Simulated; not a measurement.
**Single-point calculation, with input and output: TlBiSe2**

System: TlBiSe2 (4 atoms in the cell).
Method: DFT, PBE, plane waves, PAW, no spin polarisation.

The structure was built on a prototype by a generator; it need not be a known phase. The geometry comes from this level: r2SCAN (a point of a series of strains). It belongs to a series of runs on one base structure; here: epitaxial_xy strain +4.0%.

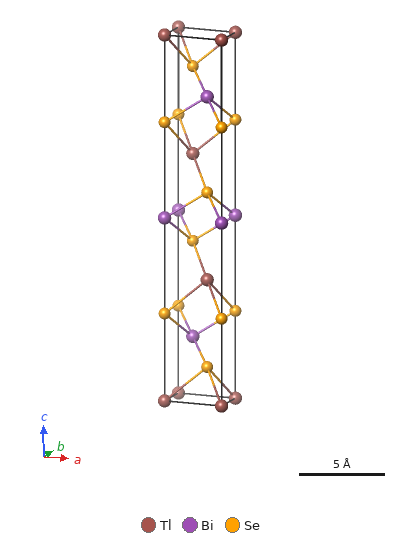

Fig. 1: The structure (ball-and-stick view of the cell 3 times as large as that of the calculation, set on its symmetry axes, seen slightly off an axis).

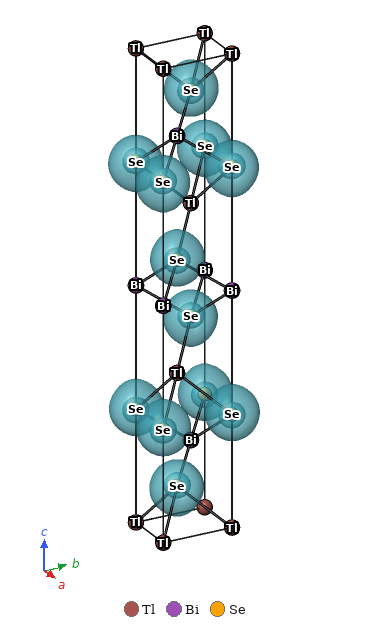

Fig. 2: Isosurface of the electron localisation function at 0.7 (cyan), seen slightly off an axis. Core shells and regions of very low density are left out. Sticks mark near contacts. The outline is the cell set on symmetry axes. Along the contacts the grid gives the following. Bi–Se (3.01 Å): the ELF peaks at about 0.80 in the valence shell of Se, 0.9 Å from its nucleus, and drops to about 0.30 between the two atoms. Tl–Se (3.30 Å): the ELF peaks at about 0.80 in the valence shell of Se, 0.9 Å from its nucleus, and drops to about 0.15 between the two atoms. The fields are those of the smooth PAW valence density.

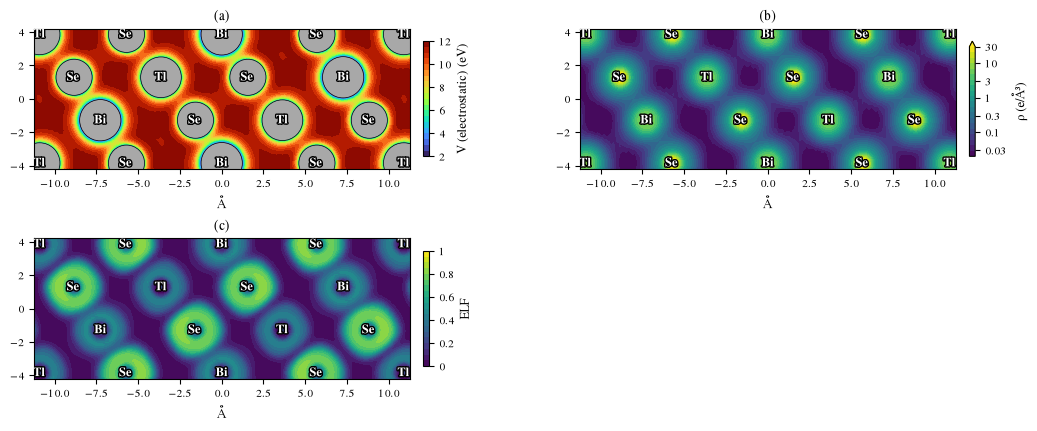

Fig. 3: (a) electrostatic potential (local pseudopotential plus Hartree) felt by an electron; (b) valence electron density; (c) electron localisation function on the (110) plane of the conventional cell. Grey discs, where drawn, cover atomic cores. Atoms in the plane: Tl, Bi and Se. Bi–Se (3.01 Å): ρ is about 0.25 e/Å³ halfway; the ELF peaks at about 0.80 in the valence shell of Se, 0.9 Å from its nucleus, and drops to about 0.30 between the two atoms. Tl–Se (3.30 Å): ρ at the midpoint is about 0.13 e/Å³; the ELF peaks at about 0.80 in the valence shell of Se, 0.9 Å from its nucleus, and drops to about 0.15 between the two atoms. Away from the nuclei the density in this plane falls to 0.01 e/Å³ at its lowest. The strong features right at Bi lie inside the PAW spheres (semicore, d or f shells) and say nothing about bonding. Outside the cores the potential energy rises away from the atoms and is highest about 2.6 Å from the nearest atoms; outside the discs it spans about 10 eV, and its zero is arbitrary.

The input and output of the run follow.

**Input**
```yaml
crystal:
  lattice:
    - [2.2247220072, 1.2844438497, 7.2666319248]
    - [-2.2247220072, 1.2844438497, 7.2666319248]
    - [0.0, -2.5688876995, 7.2666319248]
  atoms:
    - { symbol: Tl, position: [1.0, 0.0, 0.0] }
    - { symbol: Bi, position: [0.5, 0.5, 0.5] }
    - { symbol: Se, position: [0.2386069536, 0.2386069536, 0.2386069536] }
    - { symbol: Se, position: [0.7613930464, 0.7613930464, 0.7613930464] }
kpoints:
  mp_grid: { grid: [8, 8, 8] }
  band_path:
    path:
      - [0.0, 0.0, 0.0]
      - [0.5, 0.5, 0.5]
      - [0.8157525908, 0.1842474092, 0.5]
      - [0.5, -0.1842474092, 0.1842474092]
      - [0.5, 0.0, 0.0]
      - [0.3421237046, -0.3421237046, 0.0]
      - [0.6578762954, 0.0, 0.3421237046]
      - [0.5, 0.0, 0.5]
      - [0.0, 0.5, 0.5]
    npoints: 1
hamiltonian:
  xc: pbe
scf:
  occupations: { method: fermi_dirac, width: 0.02 }
  n_extra_bands: 5
output:
  forces: true
  stress: true
  eigenvalues: true
  write_density: true
  write_potential: true
  elf: true
  volumetric_format: npy
```

Command:
```bash
dft run input.yaml --threads 4 --pin off --max-ram 4608MiB --backend cpu --events-out ev --progress --plain --runs-dir out
```

**Output**
```
basis.fft_grid_basis auto: the FFT boxes are laid along the combinations [[1, -1, 0], [0, 1, 0], [0, -1, 1]] of the cell's own vectors, 4.449, 7.707 and 4.449 Å long. The dense box has 30×54×30 points. Along the cell's own vectors, as sized, it would have 54×54×54, 3.24 times as many. Of the 12 symmetry operations that the crystal satisfies within crystal.symmetry.tolerance (time reversal apart; of a slab, those that keep its plane) the dense box along the cell's own vectors carries 12, and the one as laid loses 8 of those. basis.fft_grid_basis: typed keeps the cell's own vectors: state it where this run's energies or levels are differenced outside the engine with another run's, or held beside a run that keeps those vectors. Those combinations have planes normal to reciprocal vector 3, as the cell's own vectors have. Each planar average written beside output.write_density, output.write_potential has a row for each plane of the box: 30. The volumetric files lie along those combinations, not along the cell's own vectors: a cube or XSF file states them, and fields.json those of NumPy files.
scf.n_extra_bands = 5 over 30 filled bands (N_el = 60.0): the run solves 35 bands
Engine: dft, x86_64-unknown-linux-gnu
Pseudopotentials: kind: paw
Pseudopotential: Tl, paw, valence charge 13, recommended cutoff 420 eV (normal), Tl.paw
Pseudopotential: Bi, paw, valence charge 15, recommended cutoff 420 eV (normal), Bi.paw
Pseudopotential: Se, paw, valence charge 16, recommended cutoff 420 eV (normal), Se.paw
Functional definition: PBE
  parameter kappa = 0.804
  parameter beta = 0.06672455060314922
  exchange = pbe_x(kappa = kappa, mu = beta*pi^2/3)
  correlation = pbe_c(beta = beta)
Crystal: 4 atoms, lattice volume = 124.588 Å³
Basis set: ecut = 420 eV, 2437 PW (Γ), FFT grids on a1−a2, a2, −a2+a3, exchange–correlation on 60×108×60 points (8 copies of the dense FFT grid, shifted against one another)
Bands: 35, of which v1, the nominal top of the filled ones, is band 30 counted from 1 (29 counted from 0)
Symmetry: 12 space group operations
Space group: R-3m (ITA 166), of the structure as read, at distance tolerance 5.0e-5 Å
k-points: 65 of 512
Non-local potential: Tl, projectors of the file, l = 0: 2, l = 1: 2, l = 2: 2, l = 3: 1
Non-local potential: Bi, projectors of the file, l = 0: 2, l = 1: 2, l = 2: 2, l = 3: 2
Non-local potential: Se, projectors of the file, l = 0: 2, l = 1: 2, l = 2: 3, l = 3: 1
PAW form: soft (Blöchl's): semilocal exchange-correlation on the pseudo side does not see the compensation charge
PAW one-centre angular grid: Tl, 590 points (default); XC on 64 Gauss nodes
PAW one-centre angular grid: Bi, 590 points (default); XC on 64 Gauss nodes
PAW one-centre angular grid: Se, 590 points (default); XC on 64 Gauss nodes
Initial density: superposition of atomic densities (neutral atoms: chi_scale 0, normalization atom), corrected by the library's trained network
Initial wavefunctions: pseudopotential atomic-orbital guess
Functional: x = pbe(κ = 0.804, μ = 0.2195149727645171), c = pbe(β = 0.06672455060314922)
SCF iter   1: F=—  HF=-34780.619231 eV  |F-HF|=—  |Δ(HF+E_count)|=         —  Δρ=8.24e-4  dr2=1.62e-3  ethr=1.77e-3  ⟨swp⟩=7.8  Hψ=9459  notcnv=0
preconditioner: auto → Kerker (q_TF=auto, 2.415 Å⁻¹)  [metal: Δε(μ)=0.041 eV  Ē_g=10.128 eV  σ=0.020 eV  W_gap=0.39  n_scr=28 (ndim 8)  ℏωp=18.2 eV  f_vac=0.045  D(μ)=0.14/eV (n_scr^D=0)]
SCF iter   2: F=—  HF=-34780.617041 eV  |F-HF|=—  |Δ(HF+E_count)|=   2.19e-3  Δρ=4.12e-4  dr2=4.62e-4  ethr=2.69e-6  ⟨swp⟩=2.0  Hψ=4321  notcnv=0  defer=48
SCF iter   3: F=—  HF=-34780.617143 eV  |F-HF|=—  |Δ(HF+E_count)|=   1.02e-4  Δρ=1.79e-4  dr2=1.30e-4  ethr=7.70e-7  ⟨swp⟩=2.0  Hψ=2615  notcnv=0  defer=48
SCF iter   4: F=—  HF=-34780.617164 eV  |F-HF|=—  |Δ(HF+E_count)|=   2.10e-5  Δρ=7.29e-5  dr2=1.99e-5  ethr=2.16e-7  ⟨swp⟩=2.0  Hψ=2669  notcnv=0  defer=48
SCF iter   5: F=—  HF=-34780.617172 eV  |F-HF|=—  |Δ(HF+E_count)|=   8.19e-6  Δρ=2.89e-5  dr2=2.27e-6  ethr=3.32e-8  ⟨swp⟩=2.0  Hψ=4058  notcnv=0  defer=48
SCF iter   6: F=—  HF=-34780.617171 eV  |F-HF|=—  |Δ(HF+E_count)|=   3.73e-7  Δρ=1.76e-5  dr2=4.89e-7  ethr=3.79e-9  ⟨swp⟩=2.0  Hψ=4163  notcnv=0  defer=48
SCF iter   7: F=-34780.617172 eV  HF=-34780.617172 eV  |F-HF|=5.15e-9  |Δ(HF+E_count)|=   2.48e-7  Δρ=3.26e-6  dr2=2.72e-8  ethr=1.67e-10  ⟨swp⟩=10.9  Hψ=17465  notcnv=0
SCF 1 converged in 7 iterations: F = -34780.617172 eV  dr2 = 2.72e-8
  greatest PAW one-centre occupation: 1.000 electrons in one spin orbital (limit 2), on the Se atom at site 3 (counted from 0), in its partial waves of l = 2
NSCF: frozen V_eff on 9 k-points
SCF converged after 7 iterations
Free energy (F): -34780.617172 eV
Harris-Foulkes:  -34780.617172 eV  (|F-HF|=5.15e-9)
Internal energy: -34780.616987 eV  (E = F + TS)
E sigma→0 (E₀):  -34780.617079 eV
Entropy (-TS):   -0.000185 eV (-0.046 meV/atom)
Fermi energy:    7.621745 eV
--- Per-component energies (eV) ---
  E_band       = -922.204815
  E_kinetic    = 867.909777
  E_local      = -7763.061881  (includes V_loc(G=0)·N_el)
  E_nonlocal   = -311.837920
  E_hartree    = 3442.755213
  E_xc         = -590.668528
  E_vxc        = -482.401597  (∫ρ·V_xc dr)
  E_paw        = -24647.845351  (= ΣΔE_a)
  E_vpaw       = -118.323113  (= ΣTr[D̂ρ^β])
  E_aug_tail   = -0.001605  (compensation charges beyond the density's cutoff)
  E_ewald      = -5777.866692
  E_smearing   = -0.000185  (= −TS)
  E_closure    = 0.000000  (closes the sum)
  Σ components = -34780.617172   (vs F -34780.617172, Δ=0.00e0)
--- Forces (eV/Å), atoms counted from 1 ---
  atom   1  Tl    -0.00000000     0.00000000    -0.00000000
  atom   2  Bi     0.00000000     0.00000000    -0.00000000
  atom   3  Se    -0.00000000    -0.00000000     0.06543593
  atom   4  Se     0.00000000     0.00000000    -0.06543593
  max |Σ_I F_I| component: 1.39e-17 eV/Å
--- Stress (GPa, compression-positive) ---
       -1.288280       0.000000       0.000000
        0.000000      -1.288280      -0.000000
        0.000000      -0.000000       0.851209
  P = ⅓ Tr σ = -0.5751 GPa (-5.751 kbar)
--- Band table (eV; the first three rows and the last of 65) ---
  k-point 0: bands = ["-39.3538", "-39.3538", "-39.3538", "-39.3538", "-39.3361", "-39.3361", "-39.3360", "-39.3360", "-39.3290", "-39.3290", "-15.3780", "-15.3663", "-15.3663", "-15.3611", "-15.3611", "-5.8882", "-4.4449", "-2.9988", "-2.9988", "-2.9794", "-2.9582", "-2.9582", "-1.4799", "2.3748", "5.6892", "5.6892", "6.2711", "6.3187", "6.3187", "7.5388", "7.6254", "9.1840", "9.1840", "12.6614", "13.1240"]
  k-point 1: bands = ["-39.3538", "-39.3538", "-39.3538", "-39.3538", "-39.3361", "-39.3361", "-39.3360", "-39.3360", "-39.3290", "-39.3290", "-15.3771", "-15.3679", "-15.3666", "-15.3614", "-15.3594", "-5.7764", "-4.4285", "-2.9924", "-2.9910", "-2.9733", "-2.9591", "-2.9489", "-1.5853", "2.2665", "5.2057", "5.4359", "6.0650", "6.3206", "6.4149", "6.9738", "8.4072", "9.4868", "9.9986", "11.8997", "12.4467"]
  k-point 2: bands = ["-39.3538", "-39.3538", "-39.3538", "-39.3538", "-39.3361", "-39.3361", "-39.3360", "-39.3360", "-39.3290", "-39.3290", "-15.3755", "-15.3716", "-15.3672", "-15.3616", "-15.3551", "-5.4595", "-4.3898", "-2.9945", "-2.9776", "-2.9597", "-2.9555", "-2.9234", "-1.9193", "2.2297", "4.0815", "5.0036", "5.8973", "6.2220", "6.3136", "7.0137", "9.3542", "9.7187", "10.1368", "11.8558", "12.3002"]
  k-point 64: bands = ["-39.3538", "-39.3538", "-39.3538", "-39.3538", "-39.3361", "-39.3361", "-39.3360", "-39.3360", "-39.3290", "-39.3290", "-15.3780", "-15.3663", "-15.3663", "-15.3611", "-15.3611", "-5.8206", "-4.6050", "-2.9989", "-2.9989", "-2.9796", "-2.9582", "-2.9582", "-1.2778", "2.2119", "5.7242", "5.7242", "6.2001", "6.2212", "6.2212", "7.1733", "8.7753", "9.5222", "9.5222", "10.9603", "12.2285"]
```

**File bands.tsv**
```
# k_distance	band_0	band_1	band_2	band_3	band_4	band_5	band_6	band_7	band_8	band_9	band_10	band_11	band_12	band_13	band_14	band_15	band_16	band_17	band_18	band_19	band_20	band_21	band_22	band_23	band_24	band_25	band_26	band_27	band_28	band_29	band_30	band_31	band_32	band_33	band_34
# fermi_ev = 7.621745
# lock_threshold_ev = 1e-6
# [0, 0, 0] at k_distance = 0.000000
# [0.5, 0.5, 0.5] at k_distance = 0.432331
# [0.8157525908, 0.1842474092, 0.5] at k_distance = 1.324098
# [0.5, -0.1842474092, 0.1842474092] at k_distance = 1.624876
# [0.5, 0, 0] at k_distance = 2.145238
# [0.3421237046, -0.3421237046, 0] at k_distance = 2.649854
# [0.6578762954, 0, 0.3421237046] at k_distance = 2.941265
# [0.5, 0, 0.5] at k_distance = 3.387148
# [0, 0.5, 0.5] at k_distance = 4.799276
# levels_relative_to = fermi_ev
# free_energy_ev = -34780.617172
# largest_residual_norms_ev = 4.733e-4 3.660e-4 4.545e-4 5.578e-4 3.618e-4 4.775e-4 3.325e-4 5.352e-4 3.689e-4 4.368e-4 1.496e-3 1.129e-3 1.407e-3 1.132e-3 1.366e-3 8.571e-4 7.979e-4 8.343e-4 9.142e-4 6.936e-4 7.574e-4 9.753e-4 8.210e-4 1.494e-3 2.099e-3 1.974e-3 1.992e-3 2.402e-3 2.189e-3 1.953e-3 1.262e-3 1.438e-3 1.426e-3 2.287e-3 2.385e-3
0.000000	-46.975579	-46.975579	-46.975578	-46.975578	-46.957839	-46.957839	-46.957716	-46.957716	-46.950722	-46.950711	-22.999740	-22.988092	-22.988092	-22.982871	-22.982871	-13.509936	-12.066651	-10.620595	-10.620595	-10.601162	-10.579952	-10.579952	-9.101643	-5.246985	-1.932552	-1.932552	-1.350630	-1.303083	-1.303083	-0.082897	0.003674	1.562289	1.562289	5.039654	5.502212
0.432331	-46.975580	-46.975580	-46.975578	-46.975578	-46.957837	-46.957837	-46.957719	-46.957719	-46.950721	-46.950715	-22.999742	-22.988092	-22.988092	-22.982872	-22.982872	-13.442317	-12.226775	-10.620643	-10.620643	-10.601355	-10.579964	-10.579964	-8.899526	-5.409878	-1.897573	-1.897573	-1.421618	-1.400580	-1.400580	-0.448407	1.153556	1.900445	1.900445	3.338579	4.606753
1.324098	-46.975562	-46.975542	-46.975538	-46.975527	-46.957870	-46.957795	-46.957781	-46.957707	-46.950685	-46.950685	-22.995517	-22.994239	-22.992487	-22.978443	-22.976498	-12.090323	-12.022563	-10.697095	-10.582159	-10.567378	-10.539469	-10.522651	-10.496527	-5.381316	-3.868518	-3.515203	-2.941610	-1.793015	-1.106953	-0.975099	2.461702	2.663287	3.281666	3.874429	4.500493
1.624876	-46.975562	-46.975542	-46.975538	-46.975527	-46.957870	-46.957795	-46.957781	-46.957707	-46.950685	-46.950685	-22.995517	-22.994239	-22.992487	-22.978443	-22.976498	-12.090323	-12.022563	-10.697095	-10.582159	-10.567378	-10.539469	-10.522651	-10.496527	-5.381316	-3.868518	-3.515203	-2.941610	-1.793015	-1.106953	-0.975099	2.461702	2.663287	3.281666	3.874429	4.500493
2.145238	-46.975586	-46.975559	-46.975524	-46.975516	-46.957845	-46.957830	-46.957758	-46.957717	-46.950689	-46.950687	-23.000343	-22.994377	-22.989839	-22.982375	-22.970686	-12.254704	-12.154635	-10.622838	-10.599497	-10.571371	-10.552664	-10.476248	-10.306080	-5.407777	-3.667427	-3.058739	-2.240070	-1.886424	-1.780343	-1.591393	2.385937	3.235233	3.411222	4.200181	4.634143
2.649854	-46.975561	-46.975541	-46.975539	-46.975527	-46.957870	-46.957793	-46.957783	-46.957707	-46.950685	-46.950685	-22.995232	-22.994541	-22.992455	-22.977971	-22.976968	-12.058034	-12.045414	-10.709849	-10.583237	-10.567850	-10.548677	-10.521471	-10.482164	-5.354752	-3.964939	-3.405737	-3.074739	-1.716584	-1.374091	-0.569075	2.003998	2.979577	3.179624	4.080846	4.279562
2.941265	-46.975561	-46.975541	-46.975539	-46.975527	-46.957870	-46.957793	-46.957783	-46.957707	-46.950685	-46.950685	-22.995232	-22.994541	-22.992455	-22.977971	-22.976968	-12.058034	-12.045414	-10.709849	-10.583237	-10.567850	-10.548677	-10.521471	-10.482164	-5.354752	-3.964939	-3.405737	-3.074739	-1.716584	-1.374091	-0.569075	2.003998	2.979577	3.179624	4.080846	4.279562
3.387148	-46.975587	-46.975558	-46.975524	-46.975516	-46.957849	-46.957831	-46.957755	-46.957712	-46.950690	-46.950687	-23.000346	-22.994382	-22.989834	-22.982375	-22.970687	-12.229341	-12.166345	-10.677857	-10.598551	-10.586048	-10.552642	-10.540249	-10.182092	-5.082288	-4.485821	-3.226365	-2.734118	-1.159003	-1.042873	-0.041695	0.660454	2.033892	2.222789	4.410276	5.406406
4.799276	-46.975587	-46.975558	-46.975524	-46.975516	-46.957849	-46.957831	-46.957755	-46.957712	-46.950690	-46.950687	-23.000346	-22.994382	-22.989834	-22.982375	-22.970687	-12.229341	-12.166345	-10.677857	-10.598551	-10.586048	-10.552642	-10.540249	-10.182092	-5.082288	-4.485821	-3.226365	-2.734118	-1.159003	-1.042873	-0.041695	0.660454	2.033892	2.222789	4.410276	5.406406
```

**File rho_z.tsv**
```
# z_ang	rho[e/angstrom^3]
# format = dft-planar-average/11
# lattice	2.224722007	1.284443850	7.266631925
# lattice	-2.224722007	1.284443850	7.266631925
# lattice	0.000000000	-2.568887699	7.266631925
# sites	4
# site	81	2.224722007	1.284443850	7.266631925
# site	83	0.000000000	-0.000000000	10.899947887
# site	34	0.000000000	-0.000000000	5.201606720
# site	34	0.000000000	-0.000000000	16.598289055
0.000000	4.300049e-1
0.256911	4.207935e-1
0.513823	4.024580e-1
0.770734	3.969321e-1
1.027646	4.310293e-1
1.284557	5.213625e-1
1.541468	6.401025e-1
1.798380	7.066813e-1
2.055291	6.610705e-1
2.312203	5.411785e-1
2.569114	4.359400e-1
2.826025	3.895194e-1
3.082937	3.909866e-1
3.339848	4.133175e-1
3.596760	4.353233e-1
3.853671	4.442555e-1
4.110582	4.353233e-1
4.367494	4.133175e-1
4.624405	3.909866e-1
4.881317	3.895194e-1
5.138228	4.359400e-1
5.395140	5.411785e-1
5.652051	6.610705e-1
5.908962	7.066813e-1
6.165874	6.401025e-1
6.422785	5.213625e-1
6.679697	4.310293e-1
6.936608	3.969321e-1
7.193519	4.024580e-1
7.450431	4.207935e-1
```

**File v_z.tsv**
```
# z_ang	v_es[eV]	v_tot[eV]
# format = dft-planar-average/11
# xc	pbe
# density_cutoff_ev	1680
# datasets	Tl=:simpson_from_first_knot:soft	Bi=:simpson_from_first_knot:soft	Se=:simpson_from_first_knot:soft
# lattice	2.224722007	1.284443850	7.266631925
# lattice	-2.224722007	1.284443850	7.266631925
# lattice	0.000000000	-2.568887699	7.266631925
# sites	4
# site	81	2.224722007	1.284443850	7.266631925
# site	83	0.000000000	-0.000000000	10.899947887
# site	34	0.000000000	-0.000000000	5.201606720
# site	34	0.000000000	-0.000000000	16.598289055
0.000000	5.102511e0	-4.485419e0
0.256911	5.032872e0	-4.533973e0
0.513823	4.949447e0	-4.552754e0
0.770734	5.029341e0	-4.376056e0
1.027646	5.301950e0	-3.991702e0
1.284557	5.706685e0	-3.467402e0
1.541468	6.130144e0	-2.931446e0
1.798380	6.400251e0	-2.571913e0
2.055291	6.356397e0	-2.559204e0
2.312203	5.951077e0	-2.946975e0
2.569114	5.257731e0	-3.644647e0
2.826025	4.441291e0	-4.468326e0
3.082937	3.731408e0	-5.193099e0
3.339848	3.306335e0	-5.639536e0
3.596760	3.176601e0	-5.784671e0
3.853671	3.176255e0	-5.790011e0
4.110582	3.176601e0	-5.784671e0
4.367494	3.306335e0	-5.639536e0
4.624405	3.731408e0	-5.193099e0
4.881317	4.441291e0	-4.468326e0
5.138228	5.257731e0	-3.644647e0
5.395140	5.951077e0	-2.946975e0
5.652051	6.356397e0	-2.559204e0
5.908962	6.400251e0	-2.571913e0
6.165874	6.130144e0	-2.931446e0
6.422785	5.706685e0	-3.467402e0
6.679697	5.301950e0	-3.991702e0
6.936608	5.029341e0	-4.376056e0
7.193519	4.949447e0	-4.552754e0
7.450431	5.032872e0	-4.533973e0
```

**Key numbers**

```csv
quantity,value
outcome,converged
space group (tolerance 0.01 Å),R-3m (166)
electrons treated,60
free energy,−34780.6172 eV
Fermi energy,7.622 eV
band gap,0.05 eV
pressure,−0.58 GPa
largest force (length of the vector),0.065 eV/Å
hardware,"4 threads of Intel Xeon @ 2.50GHz (Skylake/Cascade Lake), 189 GiB of memory available, shared host"
wall time,13 s (CPU time 40 s)
peak memory,0.61 GiB
```

**Notes**

Spin–orbit coupling is left out, which matters for Bi and Tl.
